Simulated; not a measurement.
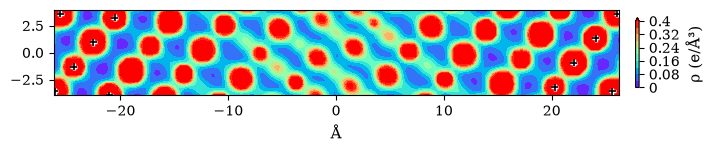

The valence electron density on a plane through atoms (crosses mark nuclei in the plane).

Computed with DFT PBE, scalar-relativistic, plane waves, PAW.

Candidates:
A. AlGaN, a = 4.50 Å, b = 4.50 Å, c = 4.49 Å, α = 90.00°, β = 90.00°, γ = 120.00°. Space group P6₃/mmc; a structure generated by program, which may or may not match a known phase.
B. SiGe₃, a = 4.01 Å, b = 4.01 Å, c = 5.68 Å, α = 90.00°, β = 90.00°, γ = 90.00°. Space group P-4m2; a structure generated by program, which may or may not match a known phase.
C. Zn₃Cd₂Te₅, a = 4.17 Å, b = 4.17 Å, c = 51.52 Å, α = 90.00°, β = 90.00°, γ = 120.00°. Space group R-3m; a structure generated by program, which may or may not match a known phase.

Q: Which system is this?

A: Candidate C: Zn₃Cd₂Te₅ on the (111) plane of the conventional cell, which holds Zn, Cd and Te. Zn–Te (2.90 Å): ρ is about 0.26 e/Å³ halfway, with its minimum of 0.24 e/Å³ about 1.3 Å from Zn. Cd–Te (3.04 Å): ρ is about 0.23 e/Å³ halfway.

Time and hardware: 3 timed runs behind this (PBE cell relaxation; inputs of 4 to 10 atoms) took 1.7 to 15 min of wall time each, on 1 to 4 threads of Intel Xeon at 2.5 GHz (Skylake/Cascade Lake). The hosts were shared, so the times are rough. The program was a development build.
